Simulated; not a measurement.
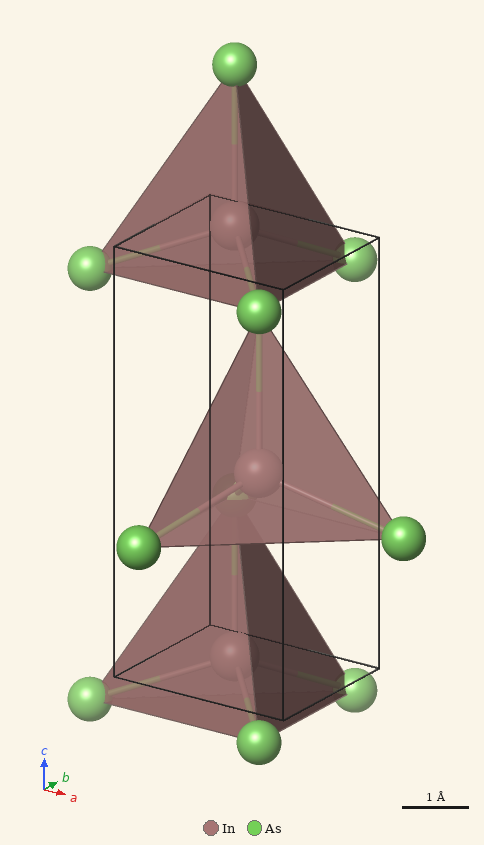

Polyhedral model, viewed slightly off an axis. The outline marks the conventional unit cell. Some neighbours outside the box are added.

InAs, wurtzite, space group P6_3mc (No. 186), a = 4.096 Å, b = 4.096 Å, c = 6.725 Å, α = 90.00°, β = 90.00°, γ = 120.00°. Its origin is a structure type filled with these elements by a generator (whether the compound takes this form wasn't checked). The cell was then strained or its atoms displaced on purpose. The program was used for an electronic-structure calculation on it.

This one geometry was computed with an electronic-structure code (DFT, plane waves, PAW) at three levels of theory: r2SCAN, HSE06 and PBE. It was relaxed with r2SCAN and then strained.

### Which level gives the highest pressure at this volume, and what does that say about its equilibrium volume?

Highest: PBE (14.5 GPa), which points to the largest equilibrium volume. Lowest, with the smallest volume: r2SCAN (12.6 GPa) and HSE06 (12.6 GPa). Levels within 0.5 GPa of each other can't be told apart.

### How does the band gap change with the level of theory?

PBE: a gap of 0.50 eV, direct; r2SCAN: a gap of 1.00 eV, direct; HSE06: a gap of 1.32 eV, direct.

### Collect the results in a table.

| level | cutoff (eV) | k-mesh of the run's cell | gap (eV) | pressure (GPa) |
| --- | --- | --- | --- | --- |
| r2SCAN | 500 | 12×12×4 | 1.00 | 12.6 |
| HSE06 | 420 | 6×6×4 | 1.32 | 12.6 |
| PBE | 420 | 12×12×4 | 0.50 | 14.5 |

Gaps are taken on the k-mesh, the band path or extra points of each run.

Wall-clock times with 4 atoms in the input: PBE single point, 11 s; r2SCAN single point, 27 s; HSE06 single point, 6.3 min. They ran on 4 threads of AMD EPYC (Zen 3). Launch command: `dft run input.yaml --threads 4 --pin off --max-ram 4608MiB --backend cpu --events-out ev --progress --plain --runs-dir out`. The times give a sense of scale, and aren't a controlled comparison. The hosts were shared, so the times are rough. The program was a development build.
